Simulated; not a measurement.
Run report: LaTe2, geometry relaxation (part 2 of 2)

Continued. System: LaTe2 (6 atoms in the cell). Method: DFT PBE, scalar-relativistic, plane waves, PAW, no spin polarisation; cutoff 420 eV, 6×6×4 k-mesh, Gaussian smearing of 0.05 eV.

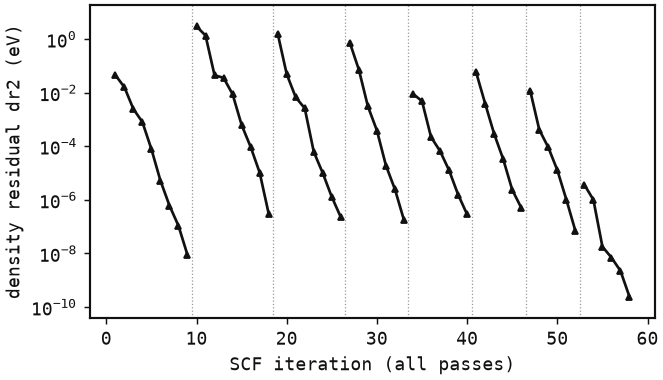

Fig. 1: Convergence of the self-consistent field: density residual dr2 against the SCF iteration. The dotted lines part the SCF passes of the relaxation: geometry steps, rejected trials and re-solves on a re-selected basis. The 8 passes take 6 to 9 iterations each, 58 in all.

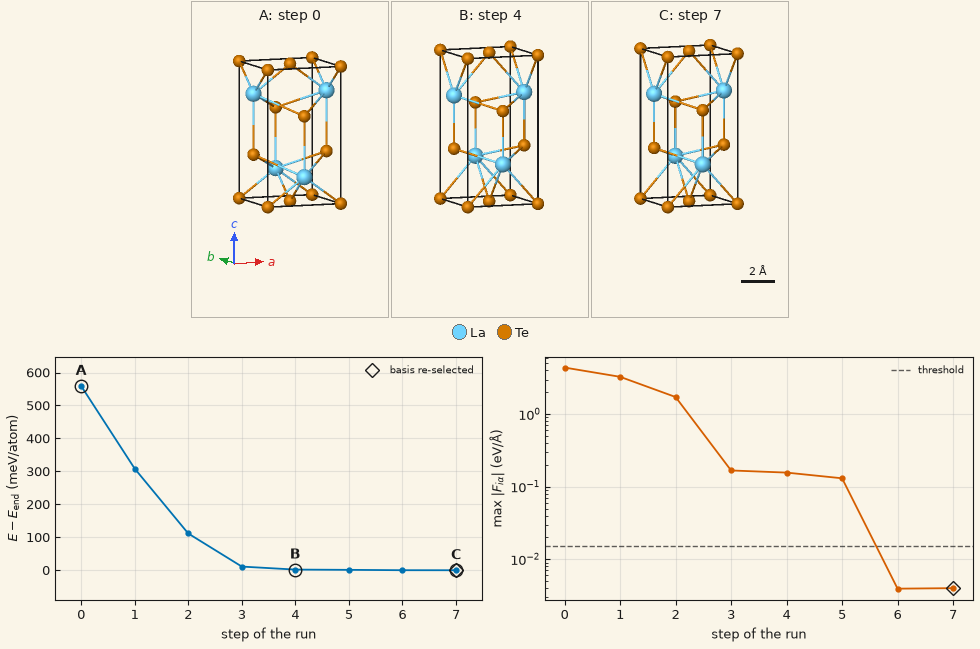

Fig. 2: Frames of the relaxation (ball-and-stick view of the cell of the calculation, seen slightly off an axis) above the curves, on which the letters mark them (the first geometry is step 0 here and step 1 in the log).

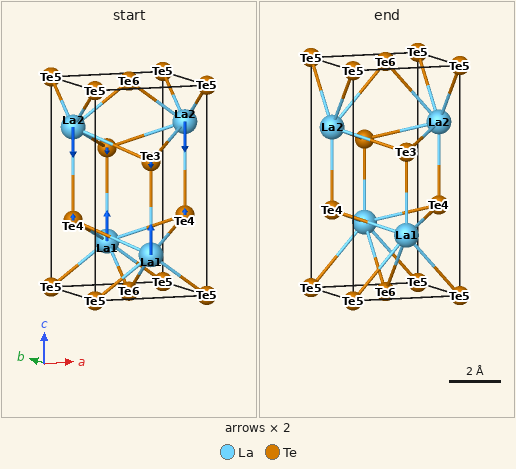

Fig. 3: Before (left) and after (right) the relaxation, at one scale (ball-and-stick view of the cell of the calculation, seen slightly off an axis). The blue arrows give the displacements (without the part carried along by the change of the cell), magnified 2 times. The largest moves relative to the cell, 0.62 Å, are those of La1 and La2. By element the largest moves are La 0.62 Å, Te 0.14 Å. The drawn cell changes at constant volume: a = b 4.763 → 4.552 Å (−4.4 %), c 8.397 → 9.193 Å (+9.5 %). Distances before and after: La1–Te5 2.942 → 3.393 Å, La1–Te3 3.727 → 3.315 Å, La1–Te4 3.580 → 3.328 Å. Among the angles that change: La1–Te5–La1 108.1° → 84.3°, La1–Te5–La2 110.2° → 123.4°, La2–Te3–La2 140.4° → 150.5°. The space group stays P4/nmm (No. 129). Over 6 geometry steps the energy falls by 559 meV per atom. Largest force component: 4.4 eV/Å at the start, 0.004 eV/Å at the end. The pressure goes from 8.36 to 0.91 GPa. A last SCF at the same geometry on a re-selected plane-wave basis shifts the energy by −0.1 meV per atom. (Atoms are counted from 1 in the order of the input.)

```
basis re-selected at this cell: Δ(F+E_penalty+E_count) = -6.527e-4 eV, ΔP = +0.009 GPa vs the last step (what re-selecting the basis moved, of the pressure what is left beyond the Pulay correction that the steps carried, after the strain that the cell walked since its last selection, with what the two solves' SCF thresholds leave and, on support functions, any second-order correction that the steps lacked; it is no measure of the basis error at this ecutwfc). The dense FFT grid was sized anew with the basis: this SCF ran on 32×32×64 points, the steps before it on 32×32×60, so part of this shift can come from that change (see relax.cell in the input reference). This SCF's stress stands 6.57e-2 GPa from its target on what of the cell is left free (relax.cell.stress_tol is 1.50e-1 GPa) and its largest allowed force component is 3.99e-3 eV/Å (relax.f_tol is 1.50e-2 eV/Å): within both
SCF converged after 6 iterations
Free energy (F): -40428.408562 eV
Harris-Foulkes:  -40428.408562 eV  (|F-HF|=1.67e-10)
Internal energy: -40428.406466 eV  (E = F + TS)
E sigma→0 (E₀):  -40428.407514 eV
Entropy (-TS):   -0.002096 eV (-0.349 meV/atom)
Fermi energy:    11.034502 eV
--- Per-component energies (eV) ---
  E_band       = -1006.317449
  E_kinetic    = 1105.674277
  E_local      = -5564.618019  (includes V_loc(G=0)·N_el)
  E_nonlocal   = -1046.295901
  E_hartree    = 3432.088977
  E_xc         = -777.111773
  E_vxc        = -713.585958  (∫ρ·V_xc dr)
  E_paw        = -29485.504222  (= ΣΔE_a)
  E_vpaw       = -1651.669169  (= ΣTr[D̂ρ^β])
  E_aug_tail   = -0.000676  (compensation charges beyond the density's cutoff)
  E_ewald      = -8092.639130
  E_smearing   = -0.002096  (= −TS)
  E_closure    = -0.000000  (closes the sum)
  Σ components = -40428.408562   (vs F -40428.408562, Δ=0.00e0)
--- Forces (eV/Å), atoms counted from 1 ---
  atom   1  La     0.00000000     0.00000000     0.00398736
  atom   2  La     0.00000000     0.00000000    -0.00398736
  atom   3  Te     0.00000000     0.00000000     0.00228754
  atom   4  Te     0.00000000     0.00000000    -0.00228754
  atom   5  Te     0.00000000     0.00000000    -0.00000000
  atom   6  Te     0.00000000     0.00000000     0.00000000
  max |Σ_I F_I| component: 1.73e-18 eV/Å
--- Stress (GPa, compression-positive) ---
        0.875938       0.000000       0.000000
        0.000000       0.875938       0.000000
        0.000000       0.000000       0.974432
  P = ⅓ Tr σ = 0.9088 GPa (9.088 kbar)
--- Band table (eV; the first three rows and the last of 30) ---
  k-point 0: bands = ["-26.2555", "-26.2329", "-26.2021", "-26.1695", "-26.1314", "-26.1314", "-26.1171", "-26.1171", "-26.1043", "-26.0734", "-25.3478", "-25.3460", "-25.3361", "-25.3352", "-25.3145", "-25.3145", "-25.3131", "-25.3125", "-25.3125", "-25.3110", "-22.1286", "-22.1241", "-6.0500", "-5.8630", "-5.8156", "-5.8156", "-5.7981", "-5.7981", "-1.8715", "0.0518", "0.3973", "1.4990", "6.6173", "6.6808", "6.6808", "7.7141", "8.7397", "8.7973", "8.7973", "9.8811", "9.8811", "10.6336", "10.8661", "11.7156", "11.7156", "12.0168", "12.2601", "12.4791", "12.5106", "12.5106", "12.5243", "12.5966"]
  k-point 1: bands = ["-26.2555", "-26.2329", "-26.2021", "-26.1695", "-26.1314", "-26.1314", "-26.1171", "-26.1171", "-26.1043", "-26.0734", "-25.3478", "-25.3460", "-25.3361", "-25.3352", "-25.3145", "-25.3145", "-25.3131", "-25.3125", "-25.3125", "-25.3110", "-22.1282", "-22.1245", "-6.0250", "-5.8919", "-5.8134", "-5.8134", "-5.8003", "-5.8003", "-1.8323", "-0.0558", "0.4525", "1.4991", "6.6160", "6.6822", "6.6822", "7.9752", "8.7145", "8.7754", "8.7754", "9.9163", "9.9163", "10.0729", "11.0389", "11.7491", "11.7491", "12.0875", "12.1894", "12.4680", "12.4680", "12.5249", "12.5502", "12.6059"]
  k-point 2: bands = ["-26.2555", "-26.2329", "-26.2021", "-26.1695", "-26.1314", "-26.1314", "-26.1171", "-26.1171", "-26.1043", "-26.0734", "-25.3478", "-25.3460", "-25.3361", "-25.3352", "-25.3145", "-25.3145", "-25.3131", "-25.3125", "-25.3125", "-25.3110", "-22.1278", "-22.1249", "-5.9722", "-5.9488", "-5.8099", "-5.8099", "-5.8039", "-5.8039", "-1.7905", "-0.1484", "0.4904", "1.4992", "6.6097", "6.6835", "6.6835", "8.4382", "8.6907", "8.7545", "8.7545", "9.3720", "9.9517", "9.9517", "11.3050", "11.7802", "11.7802", "11.8212", "12.3560", "12.4241", "12.4241", "12.5256", "12.5979", "12.6210"]
  k-point 29: bands = ["-26.2176", "-26.2176", "-26.2164", "-26.2164", "-26.1333", "-26.1333", "-26.1158", "-26.1158", "-26.0838", "-26.0838", "-25.3485", "-25.3485", "-25.3346", "-25.3346", "-25.3149", "-25.3149", "-25.3124", "-25.3124", "-25.3113", "-25.3113", "-22.1109", "-22.1109", "-5.9614", "-5.9614", "-5.9536", "-5.9536", "-5.8661", "-5.8661", "-0.2040", "-0.2040", "0.3551", "0.3551", "5.2522", "5.2522", "7.5412", "7.5412", "7.9967", "7.9967", "8.9946", "8.9946", "9.2644", "9.2644", "12.4386", "12.4386", "12.4420", "12.4420", "12.4776", "12.4776", "12.5445", "12.5445", "12.5807", "12.5807"]
--- Relaxed structure (7 steps of the walk, 7 accepted, 1 SCFs on fresh bases) ---
  F+E_penalty+E_count = -40428.40856198 eV   max|allowed force component| = 3.987e-3 eV/Å   (the final SCF, on the basis selected at the relaxed cell)
  cell:  # Å, volume = 190.4676 Å³
    - [4.5516876348142805, 3.9856117606230284e-34, 0.0]
    - [3.9856117606230284e-34, 4.5516876348142805, 0.0]
    - [0.0, 0.0, 9.19340110487082]
  atoms:
    - { symbol: La, position: [0.5, 7.897973231277037e-37, 0.27366405307445824] }
    - { symbol: La, position: [-9.971191204487386e-37, 0.5, 0.7263359469255419] }
    - { symbol: Te, position: [0.5, -9.477567877532551e-37, 0.6342912741473123] }
    - { symbol: Te, position: [-2.2607948374530645e-36, 0.5, 0.36570872585268765] }
    - { symbol: Te, position: [2.004110707436556e-36, -1.1846959846915597e-36, -6.886485320487848e-20] }
    - { symbol: Te, position: [0.5, 0.5, -6.88648532048782e-20] }
```

**Trajectory as extended XYZ (Å, eV, eV/Å), 8 frames, from step=1 to step=8**
```
6
Lattice="4.7627 0.0000 0.0000 0.0000 4.7627 0.0000 0.0000 0.0000 8.3968" Properties=species:S:1:pos:R:3:forces:R:3 step=1 energy=-40425.05344 pressure_GPa=8.36
La    2.3814    0.0000    1.7281    0.0000   0.0000   4.3902
La    0.0000    2.3814    6.6687    0.0000   0.0000  -4.3902
Te    2.3814    0.0000    5.4554    0.0000   0.0000  -0.3550
Te    0.0000    2.3814    2.9414    0.0000   0.0000   0.3550
Te    0.0000    0.0000    0.0000    0.0000   0.0000   0.0000
Te    2.3814    2.3814    0.0000    0.0000   0.0000   0.0000
6
Lattice="4.7551 0.0000 0.0000 0.0000 4.7551 0.0000 0.0000 0.0000 8.4238" Properties=species:S:1:pos:R:3:forces:R:3 step=2 energy=-40426.55877 pressure_GPa=4.57
La    2.3775    0.0000    1.9294    0.0000   0.0000   3.2727
La    0.0000    2.3775    6.4944    0.0000   0.0000  -3.2727
Te    2.3775    0.0000    5.4575    0.0000   0.0000  -0.3660
Te    0.0000    2.3775    2.9663    0.0000   0.0000   0.3660
Te    0.0000    0.0000    0.0000    0.0000   0.0000   0.0000
Te    2.3775    2.3775    0.0000    0.0000   0.0000   0.0000
6
Lattice="4.7162 0.0000 0.0000 0.0000 4.7162 0.0000 0.0000 0.0000 8.5630" Properties=species:S:1:pos:R:3:forces:R:3 step=3 energy=-40427.73959 pressure_GPa=1.85
La    2.3581    0.0000    2.1601    0.0000   0.0000   1.7229
La    0.0000    2.3581    6.4029    0.0000   0.0000  -1.7229
Te    2.3581    0.0000    5.5130    0.0000   0.0000  -0.2281
Te    0.0000    2.3581    3.0501    0.0000   0.0000   0.2281
Te    0.0000    0.0000    0.0000    0.0000   0.0000   0.0000
Te    2.3581    2.3581    0.0000    0.0000   0.0000   0.0000
6
Lattice="4.6222 0.0000 0.0000 0.0000 4.6222 0.0000 0.0000 0.0000 8.9152" Properties=species:S:1:pos:R:3:forces:R:3 step=4 energy=-40428.34185 pressure_GPa=0.95
La    2.3111    0.0000    2.4547    0.0000   0.0000  -0.0605
La    0.0000    2.3111    6.4605    0.0000   0.0000   0.0605
Te    2.3111    0.0000    5.6596    0.0000   0.0000   0.1673
Te    0.0000    2.3111    3.2556    0.0000   0.0000  -0.1673
Te    0.0000    0.0000    0.0000    0.0000   0.0000   0.0000
Te    2.3111    2.3111    0.0000    0.0000   0.0000   0.0000
6
Lattice="4.5760 0.0000 0.0000 0.0000 4.5760 0.0000 0.0000 0.0000 9.0958" Properties=species:S:1:pos:R:3:forces:R:3 step=5 energy=-40428.39678 pressure_GPa=0.88
La    2.2880    0.0000    2.5165    0.0000   0.0000  -0.1563
La    0.0000    2.2880    6.5793    0.0000   0.0000   0.1563
Te    2.2880    0.0000    5.7790    0.0000   0.0000   0.0296
Te    0.0000    2.2880    3.3168    0.0000   0.0000  -0.0296
Te    0.0000    0.0000    0.0000    0.0000   0.0000   0.0000
Te    2.2880    2.2880    0.0000    0.0000   0.0000   0.0000
6
Lattice="4.5422 0.0000 0.0000 0.0000 4.5422 0.0000 0.0000 0.0000 9.2317" Properties=species:S:1:pos:R:3:forces:R:3 step=6 energy=-40428.40153 pressure_GPa=0.96
La    2.2711    0.0000    2.5075    0.0000   0.0000   0.0958
La    0.0000    2.2711    6.7242    0.0000   0.0000  -0.0958
Te    2.2711    0.0000    5.8223    0.0000   0.0000   0.1305
Te    0.0000    2.2711    3.4094    0.0000   0.0000  -0.1305
Te    0.0000    0.0000    0.0000    0.0000   0.0000   0.0000
Te    2.2711    2.2711    0.0000    0.0000   0.0000   0.0000
6
Lattice="4.5517 0.0000 0.0000 0.0000 4.5517 0.0000 0.0000 0.0000 9.1934" Properties=species:S:1:pos:R:3:forces:R:3 step=7 energy=-40428.40791 pressure_GPa=0.90
La    2.2758    0.0000    2.5159    0.0000   0.0000   0.0039
La    0.0000    2.2758    6.6775    0.0000   0.0000  -0.0039
Te    2.2758    0.0000    5.8313    0.0000   0.0000   0.0023
Te    0.0000    2.2758    3.3621    0.0000   0.0000  -0.0023
Te    0.0000    0.0000    0.0000    0.0000   0.0000   0.0000
Te    2.2758    2.2758    0.0000    0.0000   0.0000   0.0000
6
Lattice="4.5517 0.0000 0.0000 0.0000 4.5517 0.0000 0.0000 0.0000 9.1934" Properties=species:S:1:pos:R:3:forces:R:3 step=8 energy=-40428.40856 pressure_GPa=0.91
La    2.2758    0.0000    2.5159    0.0000   0.0000   0.0040
La    0.0000    2.2758    6.6775    0.0000   0.0000  -0.0040
Te    2.2758    0.0000    5.8313    0.0000   0.0000   0.0023
Te    0.0000    2.2758    3.3621    0.0000   0.0000  -0.0023
Te    0.0000    0.0000    0.0000    0.0000   0.0000   0.0000
Te    2.2758    2.2758    0.0000    0.0000   0.0000   0.0000
```

The run was set up as follows.

**The input**
```yaml
crystal:
  lattice:
    - [4.7627179942, 0.0, 0.0]
    - [0.0, 4.7627179942, 0.0]
    - [0.0, 0.0, 8.3967529407]
  atoms:
    - { symbol: La, position: [0.5, 0.0, 0.2058] }
    - { symbol: La, position: [0.0, 0.5, 0.7942] }
    - { symbol: Te, position: [0.5, 0.0, 0.6497] }
    - { symbol: Te, position: [0.0, 0.5, 0.3503] }
    - { symbol: Te, position: [0.0, 0.0, 0.0] }
    - { symbol: Te, position: [0.5, 0.5, 0.0] }
basis:
  ecutwfc: 420
  ecutrho_ratio: 4
kpoints:
  mp_grid: { grid: [6, 6, 4] }
hamiltonian:
  xc: pbe
scf:
  occupations: { method: gaussian, width: 0.05 }
output:
  forces: true
  stress: true
  eigenvalues: true
relax:
  f_tol: 0.015
  max_steps: 40
  cell: { stress_tol: 0.15, fix: [volume] }
```

Launch command:
```bash
dft run input.yaml --threads 8 --pin off --max-ram 12288MiB --backend cpu --events-out ev --progress --plain --runs-dir out
```

**Results in brief**

| quantity | value |
| --- | --- |
| outcome | converged |
| space group (tolerance 0.01 Å) | P4/nmm (129) |
| electrons treated | 86 |
| free energy | −40428.4086 eV |
| Fermi energy | 11.035 eV |
| gap on the k-point mesh | none (metallic) |
| pressure | 0.91 GPa |
| final volume | 190.47 Å³ |
| largest force (length of the vector) at the end | 0.004 eV/Å |
| final cell | a = 4.552 Å, b = 4.552 Å, c = 9.193 Å, α = 90.00°, β = 90.00°, γ = 90.00° |
| hardware | 8 threads of Arm Neoverse V2, 24 GiB of memory available, shared host |
| wall time | 28 s (CPU time 3.5 min) |
| peak memory | 0.92 GiB |
